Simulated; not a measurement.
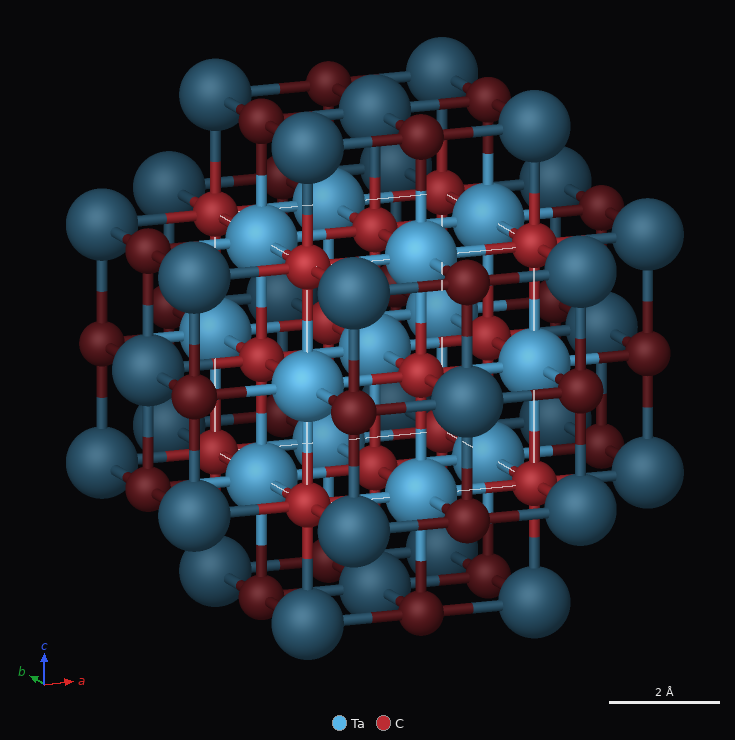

View slightly off an axis, drawn as a ball-and-stick model. The wireframe shows the conventional unit cell. Neighbours across the faces are drawn wherever a bond reaches them, in fainter colours.

TaC, rock salt (NaCl type), space group Fm-3m (No. 225), a = 4.475 Å, b = 4.475 Å, c = 4.475 Å, α = 90.00°, β = 90.00°, γ = 90.00°. The cell started as a random cell made by a generator, so it need not be a real form of the compound. Earlier steps of the study may have refined or changed the cell and positions. The program was used for an electronic-structure calculation on it.

This one geometry was computed with an electronic-structure code (DFT, plane waves, PAW) at three levels of theory: PBEsol, PBE with spin-orbit coupling and PBE.

Question: Which level gives the highest pressure at this volume, and what does that say about its equilibrium volume?

Answer: Highest: PBE with spin-orbit coupling (-0.3 GPa) and PBE (0.0 GPa), which points to the largest equilibrium volume. Lowest, with the smallest volume: PBEsol (-7.9 GPa). Levels within 0.5 GPa of each other can't be told apart.

Question: How does the band gap change with the level of theory?

Answer: All levels give a metal.

Question: Collect the results in a table.

Answer:
| level | cutoff (eV) | k-mesh of the run's cell | gap (eV) | pressure (GPa) |
| --- | --- | --- | --- | --- |
| PBEsol | 420 | 22×22×22 | metal | -7.9 |
| PBE with spin-orbit coupling | 420 | 22×22×22 | metal | -0.3 |
| PBE | 420 | 22×22×22 | metal | 0.0 |

Gaps are taken on the k-mesh, the band path or extra points of each run.

Wall time of the runs with 2 atoms in the input: PBE single point, 20 s; PBEsol single point, 21 s; PBE single point with spin-orbit coupling, 21 s. They ran on one thread of AMD EPYC 9R45 (Zen 5). Launch command: `dft run input.yaml --threads 1 --pin off --max-ram 2560MiB --backend cpu --events-out ev --progress --plain --runs-dir out`. Each time covers all that its run computed. The hosts were shared, and the program was a development build.
